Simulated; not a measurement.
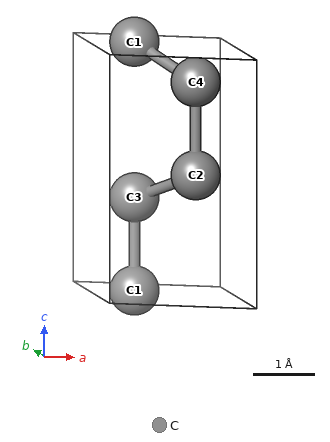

Figure 1. The input geometry (ball-and-stick view of the cell of the calculation, seen slightly off an axis; atoms are numbered from 1 in the order of the input).

## Band-structure calculation, with input and output: C

- system: C (4 atoms in the cell)
- method: DFT, r2SCAN, plane waves, PAW, no spin polarisation

The structure was built on a prototype by a generator. The geometry comes from this level: r2SCAN (a point of a series of strains). It belongs to a series of runs on one base structure; here: shear_xy strain +5.0%. Figures and captions count atoms from 1; the log counts them from 0 in places.

**What the program printed**
```
scf.n_extra_bands = 5 over 8 filled bands (N_el = 16.0): the run solves 13 bands
Engine: dft, aarch64-unknown-linux-gnu
Pseudopotentials: kind: paw
Pseudopotential: C, paw, valence charge 4, recommended cutoff 500 eV (meta_gga), C.paw
Functional definition: r2SCAN
  parameter k0 = 0.174
  parameter k1 = 0.065
  parameter a1 = 4.9479
  exchange = r2scan_x(k0 = k0, k1 = k1, a1 = a1)
  correlation = r2scan_c
Crystal: 4 atoms, lattice volume = 22.608 Å³
Basis set: ecut = 500 eV, 571 PW (Γ), exchange–correlation on 80×72×128 points (64 copies of the dense FFT grid, shifted against one another)
Bands: 13, of which v1, the nominal top of the filled ones, is band 8 counted from 1 (7 counted from 0)
Symmetry: 4 space group operations
Space group: P21/m (ITA 11), of the structure as read, at distance tolerance 2.8e-5 Å
k-points: 296 of 864
Non-local potential: C, projectors of the file, l = 0: 2, l = 1: 2, l = 2: 1
PAW form: soft (Blöchl's): semilocal exchange-correlation on the pseudo side does not see the compensation charge
PAW frozen core: C, regenerated for the run's functional (the file was generated under x = pbe(κ = 0.804, μ = 0.2195149727645171), c = pbe(β = 0.06672455060314922))
PAW one-centre angular grid: C, 302 points (default); XC on 239 of its mesh's 2573 points in the sphere
Initial density: superposition of atomic densities (neutral atoms: chi_scale 0, normalization atom), corrected by the library's trained network
Initial wavefunctions: pseudopotential atomic-orbital guess
Functional: x = r2scan, c = r2scan; τ floored in thin density (d = 2e-4 eV/Å³)
SCF iter   1: F=—  HF=-1005.898911 eV  |F-HF|=—  |Δ(HF+E_count)|=         —  Δρ=1.00e-2  dr2=7.95e-3  dr2_τ=7.68e-1  ethr=1.77e-3  ⟨swp⟩=5.1  Hψ=19658  notcnv=0  defer=841
preconditioner: auto → none  [insulator: Δε(μ)=3.359 eV  Ē_g=18.639 eV  n_scr=2 (ndim 8)  ℏωp=31.2 eV  f_vac=0.000  ε∞_Penn≈3.8]
SCF iter   2: F=—  HF=-1006.011153 eV  |F-HF|=—  |Δ(HF+E_count)|=   1.12e-1  Δρ=5.90e-3  dr2=2.43e-3  dr2_τ=1.35e-4  ethr=4.97e-5  ⟨swp⟩=2.4  Hψ=9332  notcnv=0  defer=876
SCF iter   3: F=—  HF=-1006.011097 eV  |F-HF|=—  |Δ(HF+E_count)|=   5.68e-5  Δρ=9.10e-4  dr2=6.13e-5  dr2_τ=1.61e-5  ethr=1.52e-5  ⟨swp⟩=3.0  Hψ=6474  notcnv=0  defer=888
SCF iter   4: F=—  HF=-1006.011116 eV  |F-HF|=—  |Δ(HF+E_count)|=   1.98e-5  Δρ=1.17e-4  dr2=8.00e-7  dr2_τ=1.04e-7  ethr=3.83e-7  ⟨swp⟩=2.3  Hψ=5958  notcnv=0  defer=332
iter 5 did not close the SCF: its close was put off for the readings that it lacked (scf_convergence_deferred on its scf_iter line)
SCF iter   5: F=-1006.011118 eV  HF=-1006.011118 eV  |F-HF|=3.49e-8  |Δ(HF+E_count)|=   1.30e-6  Δρ=2.35e-5  dr2=3.60e-8  dr2_τ=6.20e-9  ethr=5.00e-9  ⟨swp⟩=2.7  Hψ=6142  notcnv=0  defer=336
SCF iter   6: F=-1006.011118 eV  HF=-1006.011118 eV  |F-HF|=9.69e-11  |Δ(HF+E_count)|=   3.87e-8  Δρ=1.57e-6  dr2=1.74e-10  dr2_τ=2.42e-11  ethr=2.25e-10  ⟨swp⟩=12.1  Hψ=28615  notcnv=0
SCF 1 converged in 6 iterations: F = -1006.011118 eV  dr2 = 1.74e-10
  greatest PAW one-centre occupation: 0.660 electrons in one spin orbital (limit 2), on the C atom at site 3 (counted from 0), in its partial waves of l = 0
```

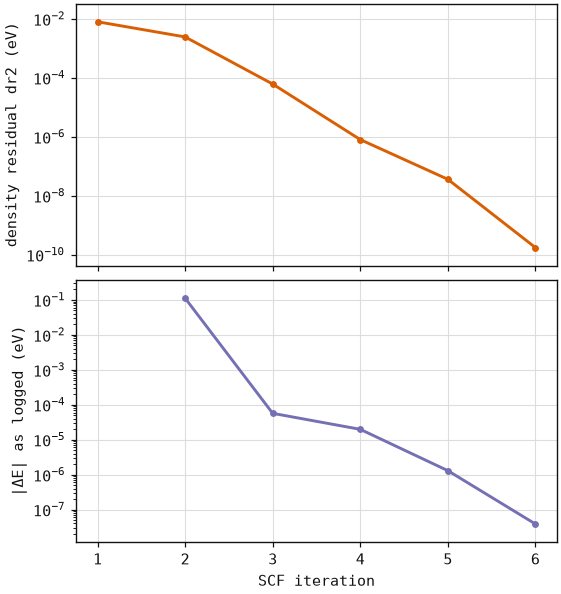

Figure 2. Convergence of the self-consistent field: density residual dr2 and size of the energy change against the SCF iteration. The residual falls at every step.

```
NSCF: frozen V_eff on 7 k-points
SCF converged after 6 iterations
Free energy (F): -1006.011118 eV
Harris-Foulkes:  -1006.011118 eV  (|F-HF|=9.69e-11)
Internal energy: -1006.011118 eV  (E = F + TS)
E sigma→0 (E₀):  -1006.011118 eV
Fermi energy:    13.839947 eV
--- Per-component energies (eV) ---
  E_band       = 61.319047
  E_kinetic    = 368.959007
  E_local      = -243.818547  (includes V_loc(G=0)·N_el)
  E_nonlocal   = 105.243658
  E_hartree    = 54.212980
  E_xc         = -191.886192
  E_vxc        = -265.170959  (∫ρ·V_xc dr)
  E_paw        = -402.911834  (= ΣΔE_a)
  E_vpaw       = -26.314908  (= ΣTr[D̂ρ^β])
  E_aug_tail   = 0.000017  (compensation charges beyond the density's cutoff)
  E_vtau       = 13.994866  (kinetic-family band-sum trace: ∫τ·v_τ [+ j·A + Jᵃ·Aᵃ] dr)
  E_ewald      = -695.711111
  E_core_change = -0.099095  (= ΣΔE_core)
  E_smearing   = -0.000000  (= −TS)
  E_closure    = -0.000000  (closes the sum)
  Σ components = -1006.011118   (vs F -1006.011118, Δ=0.00e0)
--- Forces (eV/Å), atoms counted from 1 ---
  atom   1  C     -0.00079228    -0.00047939     0.00037306
  atom   2  C      0.00079228     0.00047939     0.00037306
  atom   3  C     -0.00079228    -0.00047939    -0.00037306
  atom   4  C      0.00079228     0.00047939    -0.00037306
  max |Σ_I F_I| component: 0.00e0 eV/Å
--- Stress (GPa, compression-positive) ---
        0.920905     -28.757531       0.000000
      -28.757531       1.917682       0.000000
        0.000000       0.000000      -0.060897
  P = ⅓ Tr σ = 0.9259 GPa (9.259 kbar)
--- Band table (eV; the first three rows and the last of 296) ---
  k-point 0: bands = ["-9.3952", "-3.6550", "-0.7370", "10.1462", "10.6041", "13.1574", "13.4869", "13.8399", "18.3615", "19.1944", "19.2560", "22.4182", "23.2450"]
  k-point 1: bands = ["-9.1991", "-4.7533", "0.6977", "10.2955", "10.7488", "11.8778", "13.1323", "13.5036", "18.7276", "19.5607", "19.9612", "22.4220", "22.9246"]
  k-point 2: bands = ["-8.6132", "-6.3279", "3.2631", "9.1355", "10.7856", "11.2242", "12.3388", "12.7406", "19.5822", "20.4335", "20.8284", "22.1923", "22.4120"]
  k-point 295: bands = ["-1.9651", "-1.9651", "-0.0619", "-0.0619", "7.7325", "7.7325", "8.6585", "8.6585", "18.9601", "18.9601", "20.7141", "20.7141", "26.6878"]
```

**File bands.tsv**
```
# k_distance	band_0	band_1	band_2	band_3	band_4	band_5	band_6	band_7	band_8	band_9	band_10	band_11	band_12
# fermi_ev = 13.839947
# lock_threshold_ev = 1e-6
# [0, 0, 0] at k_distance = 0.000000
# [0.5, 0, 0] at k_distance = 1.418814
# [0.3333333333, 0.3333333333, 0] at k_distance = 2.274216
# [0, 0, 0.5] at k_distance = 4.077527
# [0.5, 0, 0.5] at k_distance = 5.496341
# [0.3333333333, 0.3333333333, 0.5] at k_distance = 6.351743
# [0.333333, 0.338542, 0] at k_distance = 7.105479
# levels_relative_to = fermi_ev
# free_energy_ev = -1006.011118
# largest_residual_norms_ev = 2.758e-4 3.650e-4 4.945e-4 1.059e-3 8.306e-4 1.480e-3 3.836e-4 7.577e-4 1.060e-3 1.091e-3 1.086e-3 1.771e-3 1.194e-3
0.000000	-23.235143	-17.494919	-14.576991	-3.693714	-3.235803	-0.682590	-0.353052	0.000000	4.521583	5.354461	5.416057	8.578272	9.405096
1.418814	-18.194131	-15.757117	-12.829719	-10.747749	-10.161108	-6.571279	-6.334194	-3.013942	5.577227	8.544554	8.946928	8.948629	11.673414
2.274216	-16.140154	-15.418055	-11.807605	-11.025968	-10.182727	-7.928899	-7.590154	-7.571391	3.408032	11.897944	12.174681	12.397541	13.436399
4.077527	-21.487341	-21.487341	-7.677848	-7.677848	-2.355772	-2.355772	-1.930036	-1.930036	6.699141	6.699141	7.599004	7.599004	8.562203
5.496341	-16.614017	-16.614017	-13.890713	-13.890713	-5.463254	-5.463254	-5.017213	-5.017213	6.448272	6.448272	6.976355	6.976355	13.229506
6.351743	-14.826879	-14.826879	-13.330117	-13.330117	-10.153416	-10.153416	-4.754338	-4.754338	7.598477	7.598477	9.420447	9.420447	12.909455
7.105479	-16.065501	-15.484531	-11.814056	-10.960787	-10.245536	-7.861079	-7.652357	-7.573050	3.406051	11.960098	12.058277	12.342077	13.401227
```

**File v_z.tsv**
```
# z_ang	v_es[eV]	v_tot[eV]
# format = dft-planar-average/11
# xc	r2scan
# density_cutoff_ev	2000
# datasets	C=:simpson_from_first_knot:soft:shift=0
# lattice	2.503195372	0.062579884	0.000000000
# lattice	-1.197401916	2.136540840	0.000000000
# lattice	0.000000000	0.000000000	4.168869292
# sites	4
# site	6	0.034087564	1.445964440	0.001217627
# site	6	1.271705891	0.753156285	2.085652273
# site	6	0.034087564	1.445964440	1.562108358
# site	6	1.271705891	0.753156285	3.646543004
0.000000	-4.626759e0	-2.102485e1
0.130277	-1.647974e0	-1.692363e1
0.260554	1.845563e0	-1.233096e1
0.390831	5.592255e0	-7.319981e0
0.521109	9.006366e0	-2.844500e0
0.651386	1.124235e1	-3.877409e-2
0.781663	1.193413e1	9.544505e-1
0.911940	1.124235e1	-3.877409e-2
1.042217	9.006366e0	-2.844500e0
1.172494	5.592255e0	-7.319981e0
1.302772	1.845563e0	-1.233096e1
1.433049	-1.647974e0	-1.692363e1
1.563326	-4.626759e0	-2.102485e1
1.693603	-6.626558e0	-2.376997e1
1.823880	-7.294158e0	-2.468837e1
1.954157	-6.626558e0	-2.376997e1
2.084435	-4.626759e0	-2.102485e1
2.214712	-1.647974e0	-1.692363e1
2.344989	1.845563e0	-1.233096e1
2.475266	5.592255e0	-7.319981e0
2.605543	9.006366e0	-2.844500e0
2.735820	1.124235e1	-3.877409e-2
2.866098	1.193413e1	9.544505e-1
2.996375	1.124235e1	-3.877409e-2
3.126652	9.006366e0	-2.844500e0
3.256929	5.592255e0	-7.319981e0
3.387206	1.845563e0	-1.233096e1
3.517483	-1.647974e0	-1.692363e1
3.647761	-4.626759e0	-2.102485e1
3.778038	-6.626558e0	-2.376997e1
3.908315	-7.294158e0	-2.468837e1
4.038592	-6.626558e0	-2.376997e1
```

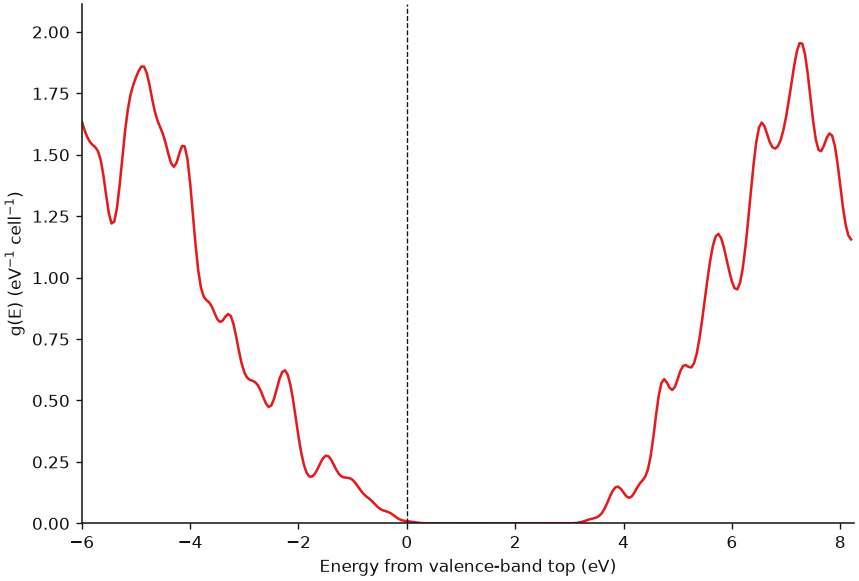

Figure 3. Density of states (the curve is built from the levels of the k mesh with Gaussians 0.3 eV wide, which also blur the band edges), with energies from the valence-band top. There is a gap of 3.41 eV on the k-point mesh. Small ripples come from the finite k-point mesh.

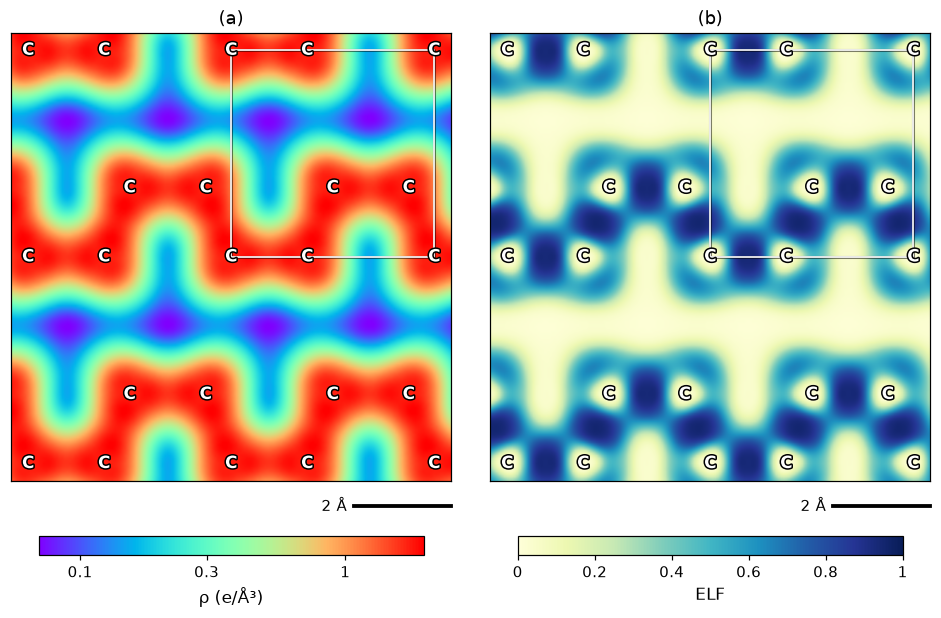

Figure 4. (a) valence charge density (pseudo); (b) ELF on the (101) plane of the conventional cell. The section cuts through C sites. C–C (1.56 Å): ρ at the midpoint is about 1.6 e/Å³; the ELF peaks at about 0.95 between the atoms, which marks a covalent bond. Away from the nuclei the density in this plane falls to 0.07 e/Å³ at its lowest. In a PAW calculation such maps are meaningful between the atoms, not at the nuclei.

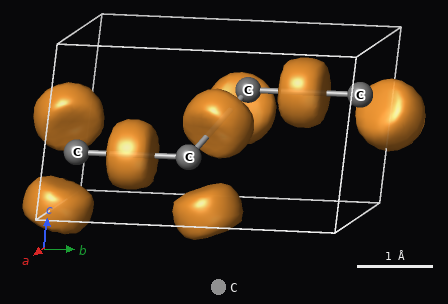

Figure 5. Isosurface of the electron localisation function at 0.75 (orange), seen slightly off an axis. Only the valence region is drawn (cores and ρ < 0.01 e/Å³ removed). Sticks mark near contacts. The outline is the cell set on symmetry axes. Along the contacts the grid gives the following. C–C (1.51 Å): the ELF peaks at about 0.95 between the atoms, which marks a shared electron pair.

This output came from the following input.

**The input**
```yaml
crystal:
  lattice:
    - [2.5031953718, 0.0625798843, 0.0]
    - [-1.1974019163, 2.1365408404, 0.0]
    - [0.0, 0.0, 4.1688692921]
  atoms:
    - { symbol: C, position: [0.3326927279, 0.6670336182, 0.000292076] }
    - { symbol: C, position: [0.6673072721, 0.3329663818, 0.500292076] }
    - { symbol: C, position: [0.3326927279, 0.6670336182, 0.374707924] }
    - { symbol: C, position: [0.6673072721, 0.3329663818, 0.874707924] }
kpoints:
  mp_grid: { grid: [12, 12, 6] }
  band_path:
    path:
      - [0.0, 0.0, 0.0]
      - [0.5, 0.0, 0.0]
      - [0.3333333333, 0.3333333333, 0.0]
      - [0.0, 0.0, 0.5]
      - [0.5, 0.0, 0.5]
      - [0.3333333333, 0.3333333333, 0.5]
      - [0.333333, 0.338542, 0.0]
    npoints: 1
hamiltonian:
  xc: r2scan
scf:
  occupations: { method: fixed }
  n_extra_bands: 5
output:
  forces: true
  stress: true
  eigenvalues: true
  write_density: true
  write_potential: true
  elf: true
  volumetric_format: npy
```

Launch command:
```bash
dft run input.yaml --threads 2 --pin off --max-ram 2211MiB --backend cpu --events-out ev --progress --plain --runs-dir out
```

**Key numbers**

- outcome: converged
- space group (tolerance 0.01 Å): P2₁/m (11)
- electrons treated: 16
- free energy: −1006.0111 eV
- Fermi energy: 13.840 eV
- gap on the k-point mesh: 3.41 eV
- pressure: 0.93 GPa
- largest force (length of the vector): 0.001 eV/Å
- hardware: 2 threads of Arm Neoverse V1, 112 GiB of memory available, shared host
- wall time: 8.4 s (CPU time 16 s)
- peak memory: 0.4 GiB
